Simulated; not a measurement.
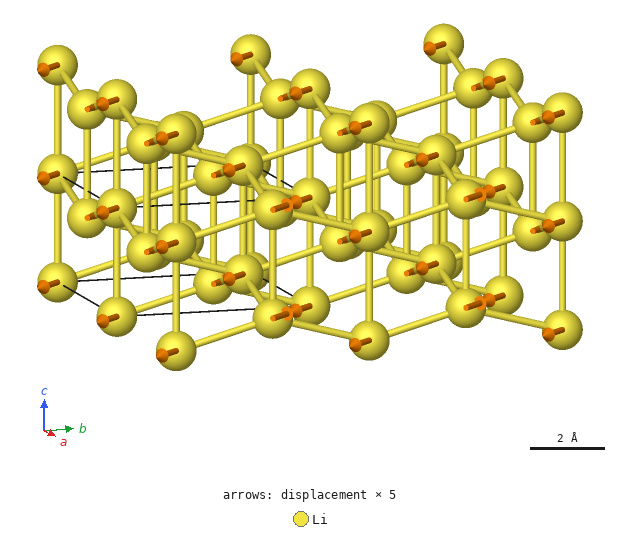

This is a relaxation of a crystal of Li (a generated structure, set up in I4_1/amd). The starting structure is drawn; orange arrows show the displacements (the part carried along by the change of the cell is left out), 5 times their true length.

Style: ball-and-stick. Shown: the conventional cell (2 times the calculation's cell), repeated 2 × 2 × 2 with one cell outlined, slightly off an axis. Lengths and directions refer to the drawn axes.

Phase: beta-Sn type.

Theory: DFT, revPBE, plane waves (420 eV) with PAW, scalar-relativistic.

The input:
```yaml
crystal:
  lattice:
    - [-2.7491560018, 2.7491560018, 1.501039177]
    - [2.7491560018, -2.7491560018, 1.501039177]
    - [2.7491560018, 2.7491560018, -1.501039177]
  atoms:
    - { symbol: Li, position: [0.0, 0.0, 0.0] }
    - { symbol: Li, position: [0.75, 0.25, 0.5] }
hamiltonian:
  xc: revpbe
  pseudopotentials:
    kind: paw
    paw:
      Li: "pseudopotentials/Li.paw"
basis:
  ecutwfc: 420
  fft_grid_basis: typed
kpoints:
  mp_grid: { grid: [12, 12, 8], shift: [0, 0, 0] }
magnetization:
  spin_polarized: false
scf:
  occupations: { method: fermi_dirac, width: 0.1 }
relax:
  max_steps: 60
  f_tol: 0.01
  cell: {}
output:
  write_density: true
  write_potential: true
  elf: true
  volumetric_format: npy
```

Run as
```bash
dft run input.yaml --threads 2 --pin off --max-ram 5120MiB --backend cpu --events-out ev --progress --plain --runs-dir out
```

Question: What did the optimiser do to the structure, and how much energy did it gain?

Answer: The energy falls by 77.9 meV per atom in 20 accepted moves (25 points after the start). Largest force component: 0.00016 eV/Å at the start, 0.00099 eV/Å at the end. Pressure: −0.69 GPa at the start and −0.01 GPa at the end. The line search rejected the trial steps at points 13, 17 of the run, counted from 0. The SCF was repeated 3 times at an unchanged geometry on a basis and grid sized afresh for the cell, which shifted the energy by 5.9 meV per atom at most. The largest moves relative to the cell, 0.23 Å, are those of Li1 and Li2. Li2 goes along [−1 1 0]. The drawn cell changes as follows: a = b 5.498 → 5.931 Å (+7.9 %), c 3.002 → 3.112 Å (+3.6 %), α 90.0° → 105.0°, β 90.0° → 105.0°, γ 90.0° → 53.9°; the volume changes by −6.8 %. Some distances before and after: Li1–Li1 4.168 → 3.106 Å, Li1–Li2 3.554 → 3.103 Å, Li1–Li2 (another image) 2.850 → 3.108 Å, Li1–Li1 (another image) 3.002 → 3.112 Å. Bond angles that change, for instance: Li2–Li1–Li2 94.0° → 146.8°, Li2–Li1–Li2 94.0° → 60.1°, Li1–Li1–Li2 105.3° → 90.2°. The space group (tolerance 0.01 Å) goes from I4_1/amd (No. 141) to C2/c (No. 15). Cost: 33 s on 2 threads of Intel(R) Xeon(R) 6975P-C (Granite Rapids), on a shared host, peak memory 0.58 GiB.
